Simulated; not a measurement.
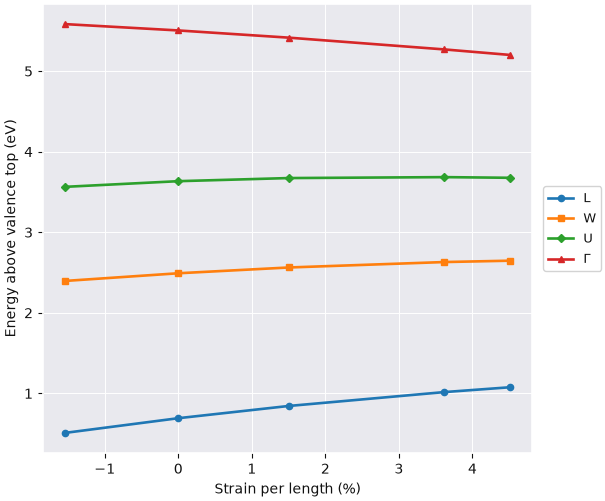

Lowest conduction level at each named k point, counted from the valence-band top at L. The names follow the standardised cell of this lattice; in reduced coordinates of the cell that was run, L is (0.5, 0.5, 0.5), W is (0.5, 0.25, 0.75) and U is (0.625, 0.25, 0.625).

System: rocksalt PbS, space group Fm-3m (No. 225), 2 atoms in the primitive cell, relaxed with r2SCAN; unstrained, cubic a = 5.974 Å. All lengths are scaled by the strain listed; symmetry fixes the atoms. Points keep the names and reduced coordinates of the unstrained primitive cell. r2SCAN, built-in PAW set, no spin polarisation, no spin-orbit coupling, 8×8×8 k mesh, 500 eV cutoff, fixed occupations.

Question: How does each level move from −1.54 % to +4.51 %?

Answer: L rises by 0.57 eV, W rises by 0.25 eV, U rises by 0.12 eV and Γ falls by 0.38 eV.

Question: How fast do the levels move with strain?

Answer: Straight lines through the points have slopes of +93 at L, +41 at W, +18 at U and −64 at Γ (meV for each 1 % of strain). The points bend away from straight lines by up to 0.03 eV, so these are means over the range.

Question: Which of these conduction levels is lowest, and does that change?

Answer: The lowest is the one at L, over the whole range, so among these points the gap stays direct.

The values:
```
 strain  L (eV)  W (eV)  U (eV)  Γ (eV)
−1.54 %    0.51    2.40    3.56    5.58
    0 %    0.69    2.49    3.63    5.51
 +1.5 %    0.84    2.56    3.67    5.42
+3.62 %    1.02    2.63    3.68    5.27
+4.51 %    1.08    2.65    3.68    5.20
```

The PAW data sets were made with another functional. Spin-orbit coupling is left out, which matters for Pb.

Timing: 5 timed runs behind this (r2SCAN single point; inputs of 2 atoms) took 1.6 to 4.8 s of wall time each (median 2.6 s), on 2 to 4 threads of Arm Neoverse N1 or Arm Neoverse V1 (where recorded). Launch command of the longest: `dft run input.yaml --threads 2 --pin off --max-ram 2211MiB --backend cpu --events-out ev --progress --plain --runs-dir out`. Some hosts were shared, and the program was a development build.
